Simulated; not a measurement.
## Nudged elastic band, with input and output: B₉H₂SN₉ (part 2 of 3)

Continued. System: B₉H₂SN₉ (slab, 21 atoms in the cell). Method: DFT LDA, scalar-relativistic, plane waves, PAW, no spin polarisation; cutoff 420 eV, 2×2×1 k-mesh, Fermi–Dirac smearing of 0.02 eV. It belongs to a series of runs on one base structure; here: band between the two ends.

Geometry of the input (Å; fractional positions):
```
7.5300  0.0000  0.0000
-3.7650  6.5212  0.0000
0.0000  0.0000  13.0000
B  0.0165  0.0079  0.0683
N  0.2387  0.1189  0.0682
B  0.0165  0.3412  0.0682
N  0.2387  0.4522  0.0680
B  0.0161  0.6742  0.0682
N  0.2387  0.7855  0.0687
B  0.3501  0.0082  0.0680
N  0.5721  0.1190  0.0671
B  0.3498  0.3411  0.0682
N  0.5720  0.4522  0.0680
B  0.3496  0.6740  0.0682
N  0.5721  0.7856  0.0687
B  0.6833  0.0082  0.0680
N  0.9054  0.1189  0.0682
B  0.6831  0.3411  0.0678
N  0.9053  0.4522  0.0680
B  0.6832  0.6742  0.0682
N  0.9053  0.7855  0.0684
S  0.4335  0.8454  0.3304
H  0.2920  0.8171  0.2578
H  0.5471  0.8168  0.2582
```

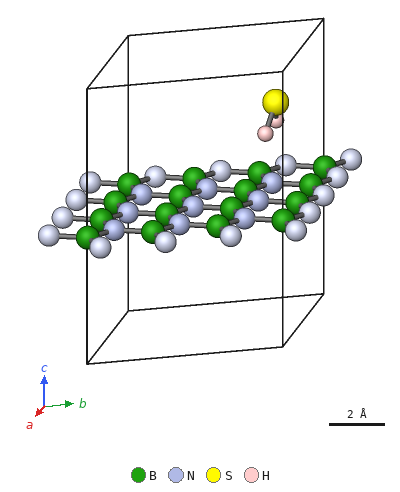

Fig. 1: The starting structure (ball-and-stick view of the cell of the calculation, with the vacuum cut short, seen slightly off an axis; neighbours outside the cell are drawn fainter).

## Log, continued
```
NEB image 5
preconditioner: auto → Resta (q_TF=auto, 1.930 Å⁻¹)  ε∞=1.9  [insulator: Δε(μ)=4.369 eV  Ē_g=13.850 eV  σ=0.020 eV  W_gap=1.00  n_scr=84 (ndim 8)  ℏωp=13.1 eV  f_vac=0.633  D(μ)=0.00/eV (n_scr^D=0)  ε∞_Penn≈1.9  vacuum switching on, ρ_ref=1.4e-2 e/Å³]
NEB iter   2: max|band force component| = 8.187e-2 eV/Å  barrier→ = 0.0008 eV  barrier← = 0.0003 eV  CI = image 3  Δτ_max = 0.0028 Å  (20 SCF iters)
[... from here on the SCF iterations and repeated set-up lines of each step are left out, up to the last step ...]
NEB image 1
NEB image 2
NEB image 3
NEB image 4
NEB image 5
NEB iter   3: max|band force component| = 4.605e-2 eV/Å  barrier→ = 0.0006 eV  barrier← = 0.0001 eV  CI = image 4  Δτ_max = 0.0007 Å  (20 SCF iters)
NEB image 1
NEB image 2
NEB image 3
NEB image 4
NEB image 5
NEB iter   4: max|band force component| = 4.028e-2 eV/Å  barrier→ = 0.0005 eV  barrier← = 0.0000 eV  CI = image 4  Δτ_max = 0.0037 Å  (15 SCF iters)
NEB image 1
NEB image 2
NEB image 3
NEB image 4
NEB image 5
NEB iter   5: max|band force component| = 4.725e-2 eV/Å  barrier→ = 0.0004 eV  barrier← = -0.0001 eV  CI = image 5  Δτ_max = 0.0007 Å  (21 SCF iters)
NEB image 1
preconditioner: auto → Resta (q_TF=auto, 1.930 Å⁻¹)  ε∞=1.9  [insulator: Δε(μ)=4.369 eV  Ē_g=13.851 eV  σ=0.020 eV  W_gap=1.00  n_scr=84 (ndim 8)  ℏωp=13.1 eV  f_vac=0.632  D(μ)=0.00/eV (n_scr^D=0)  ε∞_Penn≈1.9  vacuum switching on, ρ_ref=1.4e-2 e/Å³]
NEB image 2
NEB image 3
preconditioner: auto → Resta (q_TF=auto, 1.930 Å⁻¹)  ε∞=1.9  [insulator: Δε(μ)=4.367 eV  Ē_g=13.852 eV  σ=0.020 eV  W_gap=1.00  n_scr=84 (ndim 8)  ℏωp=13.1 eV  f_vac=0.633  D(μ)=0.00/eV (n_scr^D=0)  ε∞_Penn≈1.9  vacuum switching on, ρ_ref=1.4e-2 e/Å³]
NEB image 4
preconditioner: auto → Resta (q_TF=auto, 1.930 Å⁻¹)  ε∞=1.9  [insulator: Δε(μ)=4.368 eV  Ē_g=13.851 eV  σ=0.020 eV  W_gap=1.00  n_scr=84 (ndim 8)  ℏωp=13.1 eV  f_vac=0.633  D(μ)=0.00/eV (n_scr^D=0)  ε∞_Penn≈1.9  vacuum switching on, ρ_ref=1.4e-2 e/Å³]
NEB image 5
NEB image 1
NSCF: frozen V_eff on 4 k-points
NEB image 2
NSCF: frozen V_eff on 4 k-points
NEB image 3
NSCF: frozen V_eff on 4 k-points
NEB image 4
NSCF: frozen V_eff on 4 k-points
NEB image 5
NSCF: frozen V_eff on 4 k-points
the band table was solved once a step of the walk had ended and its energy, with any forces and stress, was formed, with the checks that follow a solve (1263 applications of the Hamiltonian). They found nothing against the state; the energy, forces and stress were not computed again (output.eigenvalues in the input reference)
NEB image 5, as the band closes
NEB point 1 about image 5
preconditioner: auto → Resta (q_TF=auto, 1.930 Å⁻¹)  ε∞=1.9  [insulator: Δε(μ)=4.372 eV  Ē_g=13.850 eV  σ=0.020 eV  W_gap=1.00  n_scr=84 (ndim 8)  ℏωp=13.1 eV  f_vac=0.633  D(μ)=0.00/eV (n_scr^D=0)  ε∞_Penn≈1.9  vacuum switching on, ρ_ref=1.4e-2 e/Å³]
NEB point 2 about image 5
preconditioner: auto → Resta (q_TF=auto, 1.930 Å⁻¹)  ε∞=1.9  [insulator: Δε(μ)=4.370 eV  Ē_g=13.853 eV  σ=0.020 eV  W_gap=1.00  n_scr=84 (ndim 8)  ℏωp=13.1 eV  f_vac=0.633  D(μ)=0.00/eV (n_scr^D=0)  ε∞_Penn≈1.9  vacuum switching on, ρ_ref=1.4e-2 e/Å³]
NEB point 3 about image 5
preconditioner: auto → Resta (q_TF=auto, 1.930 Å⁻¹)  ε∞=1.9  [insulator: Δε(μ)=4.344 eV  Ē_g=13.847 eV  σ=0.020 eV  W_gap=1.00  n_scr=84 (ndim 8)  ℏωp=13.1 eV  f_vac=0.634  D(μ)=0.00/eV (n_scr^D=0)  ε∞_Penn≈1.9  vacuum switching on, ρ_ref=1.4e-2 e/Å³]
NEB point 4 about image 5
preconditioner: auto → Resta (q_TF=auto, 1.930 Å⁻¹)  ε∞=1.9  [insulator: Δε(μ)=4.367 eV  Ē_g=13.851 eV  σ=0.020 eV  W_gap=1.00  n_scr=84 (ndim 8)  ℏωp=13.1 eV  f_vac=0.634  D(μ)=0.00/eV (n_scr^D=0)  ε∞_Penn≈1.9  vacuum switching on, ρ_ref=1.4e-2 e/Å³]
NEB point 5 about image 5
preconditioner: auto → Resta (q_TF=auto, 1.930 Å⁻¹)  ε∞=1.9  [insulator: Δε(μ)=4.362 eV  Ē_g=13.845 eV  σ=0.020 eV  W_gap=1.00  n_scr=84 (ndim 8)  ℏωp=13.1 eV  f_vac=0.633  D(μ)=0.00/eV (n_scr^D=0)  ε∞_Penn≈1.9  vacuum switching on, ρ_ref=1.4e-2 e/Å³]
NEB point 6 about image 5
preconditioner: auto → Resta (q_TF=auto, 1.930 Å⁻¹)  ε∞=1.9  [insulator: Δε(μ)=4.362 eV  Ē_g=13.849 eV  σ=0.020 eV  W_gap=1.00  n_scr=84 (ndim 8)  ℏωp=13.1 eV  f_vac=0.633  D(μ)=0.00/eV (n_scr^D=0)  ε∞_Penn≈1.9  vacuum switching on, ρ_ref=1.4e-2 e/Å³]
NEB point 7 about image 5
preconditioner: auto → Resta (q_TF=auto, 1.930 Å⁻¹)  ε∞=1.9  [insulator: Δε(μ)=4.314 eV  Ē_g=13.847 eV  σ=0.020 eV  W_gap=1.00  n_scr=84 (ndim 8)  ℏωp=13.1 eV  f_vac=0.633  D(μ)=0.00/eV (n_scr^D=0)  ε∞_Penn≈1.9  vacuum switching on, ρ_ref=1.4e-2 e/Å³]
NEB point 8 about image 5
preconditioner: auto → Resta (q_TF=auto, 1.930 Å⁻¹)  ε∞=1.9  [insulator: Δε(μ)=4.313 eV  Ē_g=13.839 eV  σ=0.020 eV  W_gap=1.00  n_scr=84 (ndim 8)  ℏωp=13.1 eV  f_vac=0.634  D(μ)=0.00/eV (n_scr^D=0)  ε∞_Penn≈1.9  vacuum switching on, ρ_ref=1.4e-2 e/Å³]
NEB point 9 about image 5
preconditioner: auto → Resta (q_TF=auto, 1.930 Å⁻¹)  ε∞=1.9  [insulator: Δε(μ)=4.315 eV  Ē_g=13.841 eV  σ=0.020 eV  W_gap=1.00  n_scr=84 (ndim 8)  ℏωp=13.1 eV  f_vac=0.633  D(μ)=0.00/eV (n_scr^D=0)  ε∞_Penn≈1.9  vacuum switching on, ρ_ref=1.4e-2 e/Å³]
  greatest PAW one-centre occupation: 0.850 electrons in one spin orbital (limit 2), on the S atom at site 18 (counted from 0), in its partial waves of l = 0
NEB point 10 about image 5
preconditioner: auto → Resta (q_TF=auto, 1.930 Å⁻¹)  ε∞=1.9  [insulator: Δε(μ)=4.369 eV  Ē_g=13.848 eV  σ=0.020 eV  W_gap=1.00  n_scr=84 (ndim 8)  ℏωp=13.1 eV  f_vac=0.633  D(μ)=0.00/eV (n_scr^D=0)  ε∞_Penn≈1.9  vacuum switching on, ρ_ref=1.4e-2 e/Å³]
NEB point 11 about image 5
preconditioner: auto → Resta (q_TF=auto, 1.930 Å⁻¹)  ε∞=1.9  [insulator: Δε(μ)=4.359 eV  Ē_g=13.841 eV  σ=0.020 eV  W_gap=1.00  n_scr=84 (ndim 8)  ℏωp=13.1 eV  f_vac=0.633  D(μ)=0.00/eV (n_scr^D=0)  ε∞_Penn≈1.9  vacuum switching on, ρ_ref=1.4e-2 e/Å³]
NEB point 12 about image 5
preconditioner: auto → Resta (q_TF=auto, 1.930 Å⁻¹)  ε∞=1.9  [insulator: Δε(μ)=4.366 eV  Ē_g=13.849 eV  σ=0.020 eV  W_gap=1.00  n_scr=84 (ndim 8)  ℏωp=13.1 eV  f_vac=0.633  D(μ)=0.00/eV (n_scr^D=0)  ε∞_Penn≈1.9  vacuum switching on, ρ_ref=1.4e-2 e/Å³]
NEB point 13 about image 5
preconditioner: auto → Resta (q_TF=auto, 1.930 Å⁻¹)  ε∞=1.9  [insulator: Δε(μ)=4.306 eV  Ē_g=13.849 eV  σ=0.020 eV  W_gap=1.00  n_scr=84 (ndim 8)  ℏωp=13.1 eV  f_vac=0.633  D(μ)=0.00/eV (n_scr^D=0)  ε∞_Penn≈1.9  vacuum switching on, ρ_ref=1.4e-2 e/Å³]
NEB point 14 about image 5
preconditioner: auto → Resta (q_TF=auto, 1.930 Å⁻¹)  ε∞=1.9  [insulator: Δε(μ)=4.390 eV  Ē_g=13.856 eV  σ=0.020 eV  W_gap=1.00  n_scr=84 (ndim 8)  ℏωp=13.1 eV  f_vac=0.633  D(μ)=0.00/eV (n_scr^D=0)  ε∞_Penn≈1.9  vacuum switching on, ρ_ref=1.4e-2 e/Å³]
NEB point 15 about image 5
preconditioner: auto → Resta (q_TF=auto, 1.930 Å⁻¹)  ε∞=1.9  [insulator: Δε(μ)=4.396 eV  Ē_g=13.859 eV  σ=0.020 eV  W_gap=1.00  n_scr=84 (ndim 8)  ℏωp=13.1 eV  f_vac=0.633  D(μ)=0.00/eV (n_scr^D=0)  ε∞_Penn≈1.9  vacuum switching on, ρ_ref=1.4e-2 e/Å³]
NEB point 16 about image 5
preconditioner: auto → Resta (q_TF=auto, 1.930 Å⁻¹)  ε∞=1.9  [insulator: Δε(μ)=4.338 eV  Ē_g=13.864 eV  σ=0.020 eV  W_gap=1.00  n_scr=84 (ndim 8)  ℏωp=13.1 eV  f_vac=0.633  D(μ)=0.00/eV (n_scr^D=0)  ε∞_Penn≈1.9  vacuum switching on, ρ_ref=1.4e-2 e/Å³]
NEB point 17 about image 5
preconditioner: auto → Resta (q_TF=auto, 1.930 Å⁻¹)  ε∞=1.9  [insulator: Δε(μ)=4.363 eV  Ē_g=13.855 eV  σ=0.020 eV  W_gap=1.00  n_scr=84 (ndim 8)  ℏωp=13.1 eV  f_vac=0.633  D(μ)=0.00/eV (n_scr^D=0)  ε∞_Penn≈1.9  vacuum switching on, ρ_ref=1.4e-2 e/Å³]
NEB point 18 about image 5
preconditioner: auto → Resta (q_TF=auto, 1.930 Å⁻¹)  ε∞=1.9  [insulator: Δε(μ)=4.318 eV  Ē_g=13.843 eV  σ=0.020 eV  W_gap=1.00  n_scr=84 (ndim 8)  ℏωp=13.1 eV  f_vac=0.633  D(μ)=0.00/eV (n_scr^D=0)  ε∞_Penn≈1.9  vacuum switching on, ρ_ref=1.4e-2 e/Å³]
NEB point 19 about image 5
preconditioner: auto → Resta (q_TF=auto, 1.930 Å⁻¹)  ε∞=1.9  [insulator: Δε(μ)=4.286 eV  Ē_g=13.836 eV  σ=0.020 eV  W_gap=1.00  n_scr=84 (ndim 8)  ℏωp=13.1 eV  f_vac=0.633  D(μ)=0.00/eV (n_scr^D=0)  ε∞_Penn≈1.9  vacuum switching on, ρ_ref=1.4e-2 e/Å³]
NEB point 20 about image 5
preconditioner: auto → Resta (q_TF=auto, 1.930 Å⁻¹)  ε∞=1.9  [insulator: Δε(μ)=4.322 eV  Ē_g=13.823 eV  σ=0.020 eV  W_gap=1.00  n_scr=84 (ndim 8)  ℏωp=13.1 eV  f_vac=0.632  D(μ)=0.00/eV (n_scr^D=0)  ε∞_Penn≈1.9  vacuum switching on, ρ_ref=1.4e-2 e/Å³]
NEB point between images 0 and 1
preconditioner: auto → Resta (q_TF=auto, 1.930 Å⁻¹)  ε∞=1.9  [insulator: Δε(μ)=4.370 eV  Ē_g=13.851 eV  σ=0.020 eV  W_gap=1.00  n_scr=84 (ndim 8)  ℏωp=13.1 eV  f_vac=0.632  D(μ)=0.00/eV (n_scr^D=0)  ε∞_Penn≈1.9  vacuum switching on, ρ_ref=1.4e-2 e/Å³]
NEB point between images 1 and 2
NEB point between images 2 and 3
NEB point between images 3 and 4
NEB point between images 4 and 5
preconditioner: auto → Resta (q_TF=auto, 1.930 Å⁻¹)  ε∞=1.9  [insulator: Δε(μ)=4.369 eV  Ē_g=13.851 eV  σ=0.020 eV  W_gap=1.00  n_scr=84 (ndim 8)  ℏωp=13.1 eV  f_vac=0.633  D(μ)=0.00/eV (n_scr^D=0)  ε∞_Penn≈1.9  vacuum switching on, ρ_ref=1.4e-2 e/Å³]
NEB point between images 5 and 6
NEB point between images 0 and 1
NEB point between images 0 and 1
NEB point between images 1 and 2
NEB point between images 1 and 2
NEB point between images 2 and 3
NEB point between images 2 and 3
preconditioner: auto → Resta (q_TF=auto, 1.930 Å⁻¹)  ε∞=1.9  [insulator: Δε(μ)=4.368 eV  Ē_g=13.853 eV  σ=0.020 eV  W_gap=1.00  n_scr=84 (ndim 8)  ℏωp=13.1 eV  f_vac=0.632  D(μ)=0.00/eV (n_scr^D=0)  ε∞_Penn≈1.9  vacuum switching on, ρ_ref=1.4e-2 e/Å³]
NEB point between images 3 and 4
NEB point between images 3 and 4
NEB point between images 4 and 5
NEB point between images 4 and 5
preconditioner: auto → Resta (q_TF=auto, 1.930 Å⁻¹)  ε∞=1.9  [insulator: Δε(μ)=4.369 eV  Ē_g=13.852 eV  σ=0.020 eV  W_gap=1.00  n_scr=84 (ndim 8)  ℏωp=13.1 eV  f_vac=0.633  D(μ)=0.00/eV (n_scr^D=0)  ε∞_Penn≈1.9  vacuum switching on, ρ_ref=1.4e-2 e/Å³]
NEB point between images 5 and 6
NEB point between images 5 and 6
NEB iter   6: max|band force component| = 2.853e-2 eV/Å  barrier→ = 0.0003 eV  barrier← = -0.0001 eV  CI = image 5  CI's point: of a kind that is not told: the force calls were inconclusive, a negative curvature could not be distinguished from the path's own, the only one lies far off the path, or fixed occupations may fill a level only in part  Δτ_max = 0.0000 Å  (270 SCF iters)
```

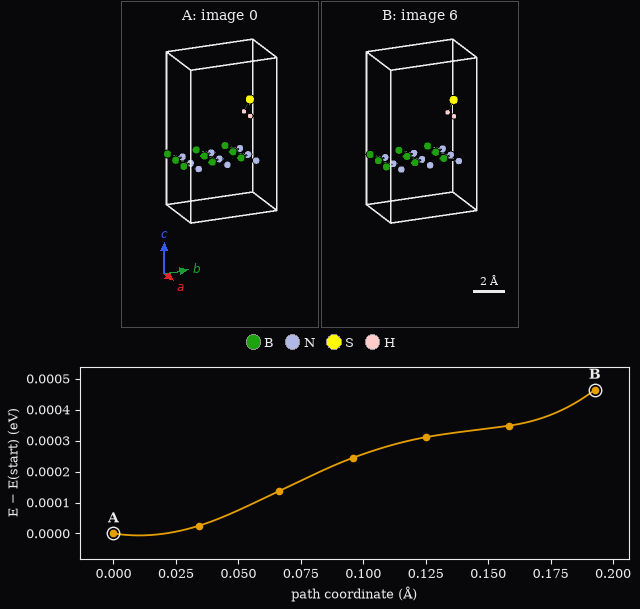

Fig. 2: Images of the last band (counted from 0; ball-and-stick, simulation cell, with the vacuum cut short, seen slightly off an axis) above the energy along the path; the line is a cubic interpolation that uses the forces. No image lies above both ends; the end is 0.000 eV above the start. The path is 0.19 Å long, and H21 moves most (0.27 Å). The band converged in 6 iterations.

```
Free energy (F): -5637.337910 eV
Harris-Foulkes:  -5637.337910 eV  (|F-HF|=7.74e-9)
Internal energy: -5637.337910 eV  (E = F + TS)
E sigma→0 (E₀):  -5637.337910 eV
Fermi energy:    -0.937967 eV
--- Per-component energies (eV) ---
  E_band       = -808.601039
  E_kinetic    = 1773.349843
  E_local      = -18172.095795  (includes V_loc(G=0)·N_el)
  E_nonlocal   = 570.465021
  E_hartree    = 8186.131329
  E_xc         = -929.041185
  E_vxc        = -1127.007104  (∫ρ·V_xc dr)
  E_paw        = -2295.042010  (= ΣΔE_a)
  E_vpaw       = -225.574079  (= ΣTr[D̂ρ^β])
  E_aug_tail   = -0.001393  (compensation charges beyond the density's cutoff)
  E_ewald      = 5227.610178
  E_core_change = 1.286102  (= ΣΔE_core)
  E_smearing   = -0.000000  (= −TS)
  E_closure    = -0.000000  (closes the sum)
  Σ components = -5637.337910   (vs F -5637.337910, Δ=0.00e0)
--- Forces (eV/Å), atoms counted from 1 ---
  atom   1  B     -0.00031504     0.00099366     0.00010804
  atom   2  N      0.00011717     0.00051092    -0.00040589
  atom   3  B      0.00044939    -0.00074949    -0.00083906
  atom   4  N     -0.00011595     0.00069812     0.00007449
  atom   5  B      0.00034363     0.00069854    -0.00043026
  atom   6  N     -0.00071224    -0.00082758    -0.00036967
  atom   7  B      0.00086886     0.00088312     0.00134974
  atom   8  N     -0.00054897     0.00109740    -0.00032754
  atom   9  B      0.00032751     0.00009375     0.00142599
  atom  10  N      0.00038330     0.00065857     0.00090063
[...]
  atom  11  B      0.00068504     0.00081218    -0.00102988
  atom  12  N      0.00010072    -0.00103238     0.00034403
  atom  13  B      0.00014097     0.00063572    -0.00042557
  atom  14  N      0.00105882     0.00129259    -0.00056456
  atom  15  B     -0.00008157    -0.00086446     0.00072071
  atom  16  N      0.00038427     0.00175814    -0.00156464
  atom  17  B     -0.00042862     0.00061063    -0.00079068
  atom  18  N      0.00128797    -0.00070096     0.00126869
  atom  19  S     -0.00656533    -0.00130009     0.00045677
  atom  20  H     -0.00691069    -0.00095471     0.00238908
  atom  21  H      0.00958079    -0.00429791    -0.00267577
  max |Σ_I F_I| component: 3.85e-4 eV/Å
--- Band table (eV) ---
  k-point 0: bands = ["-20.6919", "-18.7785", "-18.7757", "-18.7531", "-18.7420", "-18.7381", "-18.7370", "-17.0139", "-17.0093", "-15.3057", "-11.2097", "-11.2085", "-10.3400", "-10.3399", "-10.1030", "-10.1003", "-10.0914", "-10.0874", "-10.0857", "-10.0802", "-8.5853", "-7.7372", "-6.8778", "-6.8777", "-6.8745", "-6.8639", "-6.8632", "-6.8602", "-6.3755", "-5.8965", "-5.8840", "-5.8666", "-5.8584", "-5.8463", "-5.4455", "-4.6325", "-4.6319", "-3.2902", "-3.2753", "-3.1280", "1.2433", "1.2513", "1.4152", "2.4803", "2.6363", "3.4307", "3.4979", "3.5846", "3.6299", "3.6581", "3.6752", "3.6921", "4.0293", "4.5482", "4.6627", "4.8432", "4.9169", "5.0894", "5.6504", "5.8538", "5.9725"]
  k-point 1: bands = ["-20.1854", "-20.1495", "-19.1888", "-19.1821", "-17.7142", "-17.7037", "-17.6852", "-17.6847", "-17.6020", "-15.3056", "-12.1013", "-11.2972", "-11.2877", "-11.2846", "-11.2805", "-8.7515", "-8.7444", "-8.5735", "-8.5685", "-8.5615", "-8.5593", "-7.9586", "-7.8121", "-7.7514", "-7.4204", "-7.1964", "-7.1935", "-6.5928", "-6.5737", "-6.5476", "-6.4199", "-5.7910", "-5.5264", "-5.5080", "-4.3845", "-4.3589", "-4.3428", "-4.3317", "-4.1839", "-3.1468", "1.3528", "1.8802", "2.0135", "2.0684", "2.0808", "2.1668", "2.4819", "2.5654", "3.3112", "3.7386", "4.0695", "4.1529", "4.2999", "4.3560", "4.4506", "4.4648", "5.5133", "5.7812", "5.7958", "6.0205", "6.1576"]
```

Time and hardware: the LDA path search behind this (21 atoms in its input) needed 7.9 min of wall time on one thread of Arm Neoverse V1. Launch command: `dft run input.yaml --threads 1 --pin off --max-ram 3072MiB --backend cpu --events-out ev --progress --plain --runs-dir out`. The host was shared, and the program was a development build.
